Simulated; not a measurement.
**Sr3SbN: a failed or faulty run and its cure**

System: Sr3SbN (5 atoms in the cell).
Method of run 1: DFT, PBE, plane waves, PAW, no spin polarisation.

The structure was built on a prototype by a generator; it need not be a known phase. Some settings of this run were made unusual or wrong on purpose. The geometry comes from this level: r2SCAN. Text and figures count atoms from 1; the logs count them from 0 in places.

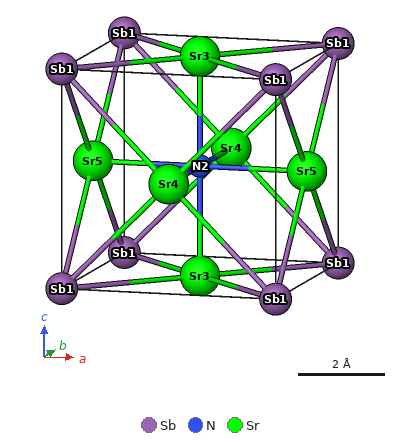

The input geometry (ball-and-stick view of the cell of the calculation, seen slightly off an axis; atoms are numbered from 1 in the order of the input). An atom can appear more than once, as a periodic image.

### Input file, run 1
```yaml
crystal:
  lattice:
    - [5.1864269742, 0.0, 0.0]
    - [0.0, 5.1864269742, 0.0]
    - [0.0, 0.0, 5.1864269742]
  atoms:
    - { symbol: Sb, position: [0.0, 0.0, 0.0] }
    - { symbol: "N", position: [0.5, 0.5, 0.5] }
    - { symbol: Sr, position: [0.5, 0.5, 0.0] }
    - { symbol: Sr, position: [0.5, 0.0, 0.5] }
    - { symbol: Sr, position: [0.0, 0.5, 0.5] }
kpoints:
  mp_grid: { grid: [4, 4, 4] }
hamiltonian:
  xc: pbe
scf:
  occupations: { method: fixed }
  n_extra_bands: 5
  max_iter: 65
output:
  forces: true
  stress: true
  eigenvalues: true
basis:
  ecutwfc: 160
```

Command:
```bash
dft run input.yaml --threads 4 --pin off --max-ram 4608MiB --backend cpu --events-out ev --progress --plain --runs-dir out
```

Hardware: 4 threads of Arm Neoverse V1, 112 GiB of memory available, shared host.

### Output, shortened to warnings, some set-up lines, iterations and results (run 1)
```
Warning: basis.ecutwfc = 160 eV is below the records' recommended 420 eV, and the density's cutoff is lower with it unless basis.ecutrho_ratio is high enough to keep the records' density cutoff: compare with a run at a higher cutoff
Basis set: ecut = 160 eV, 619 PW (Γ), exchange–correlation on 48×48×48 points (8 copies of the dense FFT grid, shifted against one another)
Symmetry: 48 space group operations
k-points: 10 of 64
Initial density: superposition of atomic densities (neutral atoms: chi_scale 0, normalization atom), corrected by the library's trained network
[...]
SCF iter   1: F=—  HF=-17448.521306 eV  |F-HF|=—  |Δ(HF+E_count)|=         —  Δρ=1.44e-1  dr2=1.78e1  ethr=1.77e-3  ⟨swp⟩=4.9  Hψ=1236  notcnv=0  defer=16
SCF iter   2: F=—  HF=-17440.685999 eV  |F-HF|=—  |Δ(HF+E_count)|=    7.84e0  Δρ=6.22e-2  dr2=2.73e0  ethr=1.77e-3  ⟨swp⟩=3.1  Hψ=724  notcnv=0  defer=22
SCF iter   3: F=—  HF=-17439.498900 eV  |F-HF|=—  |Δ(HF+E_count)|=    1.19e0  Δρ=2.11e-2  dr2=4.52e-1  ethr=1.77e-3  ⟨swp⟩=2.2  Hψ=600  notcnv=0  defer=18
SCF iter   4: F=—  HF=-17439.372580 eV  |F-HF|=—  |Δ(HF+E_count)|=   1.26e-1  Δρ=5.30e-3  dr2=3.44e-2  ethr=9.04e-4  ⟨swp⟩=2.0  Hψ=429  notcnv=0  defer=14
SCF iter   5: F=—  HF=-17439.359691 eV  |F-HF|=—  |Δ(HF+E_count)|=   1.29e-2  Δρ=5.57e-4  dr2=3.21e-4  ethr=6.88e-5  ⟨swp⟩=2.0  Hψ=430  notcnv=0  defer=27
SCF iter   6: F=—  HF=-17439.359868 eV  |F-HF|=—  |Δ(HF+E_count)|=   1.76e-4  Δρ=2.35e-4  dr2=1.57e-4  ethr=6.41e-7  ⟨swp⟩=2.0  Hψ=510  notcnv=0  defer=20
SCF iter   7: F=—  HF=-17439.359833 eV  |F-HF|=—  |Δ(HF+E_count)|=   3.52e-5  Δρ=7.13e-5  dr2=1.61e-5  ethr=3.13e-7  ⟨swp⟩=2.0  Hψ=360  notcnv=0  defer=10
SCF iter   8: F=—  HF=-17439.358134 eV  |F-HF|=—  |Δ(HF+E_count)|=   1.70e-3  Δρ=4.94e-5  dr2=2.24e-6  ethr=3.23e-8  ⟨swp⟩=2.0  Hψ=545  notcnv=0  defer=11
SCF iter   9: F=—  HF=-17439.358134 eV  |F-HF|=—  |Δ(HF+E_count)|=   2.42e-7  Δρ=1.47e-5  dr2=3.08e-7  ethr=4.49e-9  ⟨swp⟩=1.6  Hψ=298  notcnv=0  defer=11
SCF iter  10: F=-17439.358134 eV  HF=-17439.358134 eV  |F-HF|=1.71e-9  |Δ(HF+E_count)|=   2.03e-9  Δρ=1.46e-6  dr2=4.02e-9  ethr=2.00e-10  ⟨swp⟩=9.7  Hψ=1401  notcnv=0
SCF 1 converged in 10 iterations: F = -17439.358134 eV  dr2 = 4.02e-9
SCF converged after 10 iterations
Free energy (F): -17439.358134 eV
Harris-Foulkes:  -17439.358134 eV  (|F-HF|=1.71e-9)
Internal energy: -17439.358134 eV  (E = F + TS)
E sigma→0 (E₀):  -17439.358134 eV
Fermi energy:    8.906575 eV
--- Per-component energies (eV) ---
  E_band       = -463.914637
  E_kinetic    = 1150.299777
  E_local      = -3614.693107  (includes V_loc(G=0)·N_el)
  E_nonlocal   = 895.139864
  E_hartree    = 1175.056685
  E_xc         = -733.167452
  E_vxc        = -678.655246  (∫ρ·V_xc dr)
  E_paw        = -12725.761190  (= ΣΔE_a)
  E_vpaw       = -566.127882  (= ΣTr[D̂ρ^β])
  E_aug_tail   = 0.008328  (compensation charges beyond the density's cutoff)
  E_ewald      = -3586.241038
  E_smearing   = -0.000000  (= −TS)
  E_closure    = -0.000000  (closes the sum)
  Σ components = -17439.358134   (vs F -17439.358134, Δ=0.00e0)
--- Forces (eV/Å), atoms counted from 1 ---
  atom   1  Sb    -0.00000000     0.00000000     0.00000000
  atom   2  N     -0.00000000     0.00000000     0.00000000
  atom   3  Sr    -0.00000000    -0.00000000     0.00000000
  atom   4  Sr    -0.00000000    -0.00000000     0.00000000
  atom   5  Sr     0.00000000    -0.00000000     0.00000000
  max |Σ_I F_I| component: 3.55e-30 eV/Å
--- Stress (GPa, compression-positive) ---
       -0.982721      -0.000000       0.000000
        0.000000      -0.982721       0.000000
        0.000000       0.000000      -0.982721
  P = ⅓ Tr σ = -0.9827 GPa (-9.827 kbar)
```

### What should be changed in this input?

Some settings of this run were drawn to be unusual or wrong. It converged; results that depend on the unusual settings are not reference values. Warnings of the run: the cutoff is below the recommended one.

A run of the same system that converges differs from this input as follows (lines with − go, lines with + come):
```diff
-  max_iter: 65
-basis:
-  ecutwfc: 160
```

### Output, shortened to warnings, some set-up lines, iterations and results (run 2)
```
Basis set: ecut = 420 eV, 2777 PW (Γ), exchange–correlation on 72×72×72 points (8 copies of the dense FFT grid, shifted against one another)
Symmetry: 48 space group operations
k-points: 10 of 64
Initial density: superposition of atomic densities (neutral atoms: chi_scale 0, normalization atom), corrected by the library's trained network
[...]
SCF iter   1: F=—  HF=-17505.761035 eV  |F-HF|=—  |Δ(HF+E_count)|=         —  Δρ=1.15e-3  dr2=5.63e-3  ethr=1.77e-3  ⟨swp⟩=5.9  Hψ=1217  notcnv=0  defer=20
SCF iter   2: F=—  HF=-17505.763798 eV  |F-HF|=—  |Δ(HF+E_count)|=   2.76e-3  Δρ=9.48e-4  dr2=1.87e-3  ethr=1.13e-5  ⟨swp⟩=3.8  Hψ=828  notcnv=0  defer=27
SCF iter   3: F=—  HF=-17505.763614 eV  |F-HF|=—  |Δ(HF+E_count)|=   1.84e-4  Δρ=6.43e-4  dr2=9.24e-4  ethr=3.74e-6  ⟨swp⟩=2.7  Hψ=405  notcnv=0  defer=27
SCF iter   4: F=—  HF=-17505.763474 eV  |F-HF|=—  |Δ(HF+E_count)|=   1.39e-4  Δρ=1.50e-4  dr2=4.83e-5  ethr=1.85e-6  ⟨swp⟩=2.0  Hψ=376  notcnv=0  defer=26
SCF iter   5: F=—  HF=-17505.763286 eV  |F-HF|=—  |Δ(HF+E_count)|=   1.88e-4  Δρ=6.44e-5  dr2=7.64e-6  ethr=9.67e-8  ⟨swp⟩=2.1  Hψ=383  notcnv=0  defer=15
SCF iter   6: F=—  HF=-17505.763286 eV  |F-HF|=—  |Δ(HF+E_count)|=   1.66e-7  Δρ=1.43e-5  dr2=3.24e-7  ethr=1.53e-8  ⟨swp⟩=2.0  Hψ=370  notcnv=0  defer=16
SCF iter   7: F=—  HF=-17505.763286 eV  |F-HF|=—  |Δ(HF+E_count)|=   7.05e-8  Δρ=7.76e-6  dr2=1.01e-7  ethr=2.00e-10  ⟨swp⟩=14.9  Hψ=1999  notcnv=0
SCF iter   8: F=-17505.763286 eV  HF=-17505.763286 eV  |F-HF|=8.46e-9  |Δ(HF+E_count)|=   1.28e-8  Δρ=2.49e-6  dr2=1.20e-8  ethr=2.00e-10  ⟨swp⟩=4.1  Hψ=1012  notcnv=0
SCF 1 converged in 8 iterations: F = -17505.763286 eV  dr2 = 1.20e-8
SCF converged after 8 iterations
Free energy (F): -17505.763286 eV
Harris-Foulkes:  -17505.763286 eV  (|F-HF|=8.46e-9)
Internal energy: -17505.763286 eV  (E = F + TS)
E sigma→0 (E₀):  -17505.763286 eV
Fermi energy:    8.565284 eV
--- Per-component energies (eV) ---
  E_band       = -426.773983
  E_kinetic    = 1074.293063
  E_local      = -3784.616656  (includes V_loc(G=0)·N_el)
  E_nonlocal   = 1014.747198
  E_hartree    = 1283.996460
  E_xc         = -720.451758
  E_vxc        = -661.466181  (∫ρ·V_xc dr)
  E_paw        = -12787.490641  (= ΣΔE_a)
  E_vpaw       = -637.725351  (= ΣTr[D̂ρ^β])
  E_aug_tail   = 0.000086  (compensation charges beyond the density's cutoff)
  E_ewald      = -3586.241038
  E_smearing   = -0.000000  (= −TS)
  E_closure    = -0.000000  (closes the sum)
  Σ components = -17505.763286   (vs F -17505.763286, Δ=0.00e0)
--- Forces (eV/Å), atoms counted from 1 ---
  atom   1  Sb    -0.00000000    -0.00000000    -0.00000000
  atom   2  N      0.00000000     0.00000000     0.00000000
  atom   3  Sr    -0.00000000    -0.00000000     0.00000000
  atom   4  Sr    -0.00000000     0.00000000     0.00000000
  atom   5  Sr    -0.00000000     0.00000000     0.00000000
  max |Σ_I F_I| component: 1.69e-29 eV/Å
--- Stress (GPa, compression-positive) ---
        0.574816       0.000000       0.000000
        0.000000       0.574816       0.000000
        0.000000       0.000000       0.574816
  P = ⅓ Tr σ = 0.5748 GPa (5.748 kbar)
```

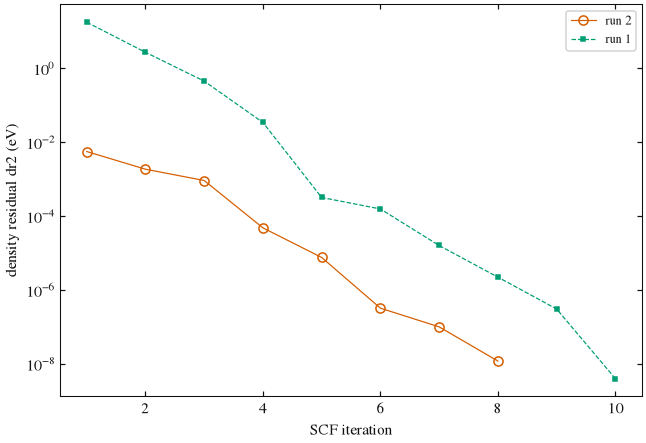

Convergence of the two runs: density residual dr2 against the SCF iteration. Run 2 takes 8 iterations in all, and run 1 takes 10.

### The two runs side by side

| quantity | run 1 | run 2 |
| --- | --- | --- |
| outcome | converged | converged |
| free energy per atom (eV) | −3487.8716 | −3501.1527 |
| gap on the mesh (eV) | 0.15 | 0.27 |
| pressure (GPa) | −0.98 | 0.57 |
| largest force (eV/Å) | 0.000 | 0.000 |
| SCF iterations | 10 | 8 |
| irreducible k-points | 10 | 10 |
| plane waves at Γ | 619 | 2777 |
| wall time (shared host) | 0.54 s | 1.1 s |

The free energy of run 2 is 13281.0 meV per atom lower, which comes mainly from the change of cutoff or grids; a solver setting shouldn't move a converged energy. The gap on the mesh goes from 0.15 to 0.27 eV. The pressure goes from −0.98 to 0.57 GPa. More plane waves can only lower the energy of a fixed Hamiltonian, so the higher cutoff gives the lower value. The SCF takes 8 iterations against 10. The plane waves at Γ go from 619 to 2777.
